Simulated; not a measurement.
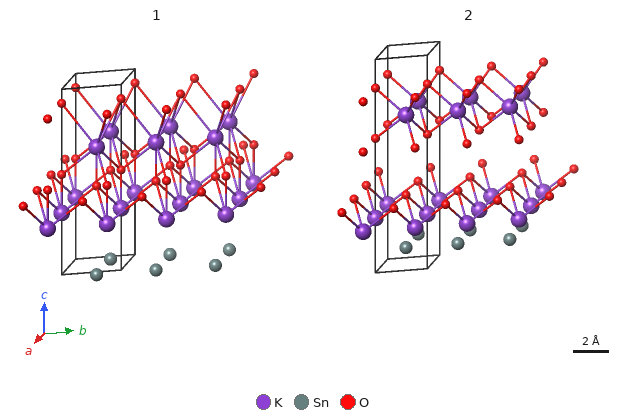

Two geometries of a crystal of K2SnO3 (a generated structure, set up in P3m1) (coarse preliminary run), drawn at one scale. One is the start of a relaxation, the other its converged end. A ball-and-stick model of the cell of the calculation, repeated 2 × 3 × 1 with one cell outlined, seen slightly off an axis.

These are results of DFT PBE, scalar-relativistic, plane waves, PAW, not measurements. Settings: plane-wave cutoff 420 eV; k-point mesh 6 × 6 × 2; occupations gaussian; smearing width 0.1 eV; no spin polarisation; cell and atoms relaxed; force threshold 0.04 eV/Å; at most 70 steps.

> Which one is relaxed?

Structure 1 is the relaxed one. The atom that moves furthest relative to the cell is an O atom (1.31 Å along +c). Largest moves by element: O 1.31 Å, Sn 1.29 Å, K 0.85 Å. The volume changes by +13.7 %, with a = b 3.158 → 3.613 Å (+14.4 %), c 12.851 → 11.167 Å (−13.1 %). Near-neighbour distances that change, for instance: K–O 4.796 → 2.318 Å, K–O 4.809 → 2.341 Å, K–Sn 2.474 → 4.156 Å, O–Sn 3.820 → 2.301 Å. New bonds form, among them: K–O (4.80 → 2.32 Å), K–O (4.81 → 2.34 Å), O–Sn (3.82 → 2.30 Å). Among the angles between lasting bonds that change: K–O–K 83.6° → 67.3°, O–K–O 83.6° → 67.3°, O–K–O 79.4° → 90.7°. The space group stays P3m1 (No. 156). After 21 accepted moves (23 points after the start) the energy has fallen by 2007 meV per atom. Largest force component: 9.7 eV/Å at the start, 0.035 eV/Å at the end. The pressure goes from 22.38 to 0.07 GPa. The SCF was repeated twice at an unchanged geometry on a basis and grid sized afresh for the cell, which shifted the energy by 22.7 meV per atom at most. The run took 3.6 min on 1 thread of Intel(R) Xeon(R) Processor @ 2.70GHz (shared host), peak memory 0.4 GiB.

Limits of the set-up: layers or molecules are held without a dispersion correction, so any spacing between them is unreliable.
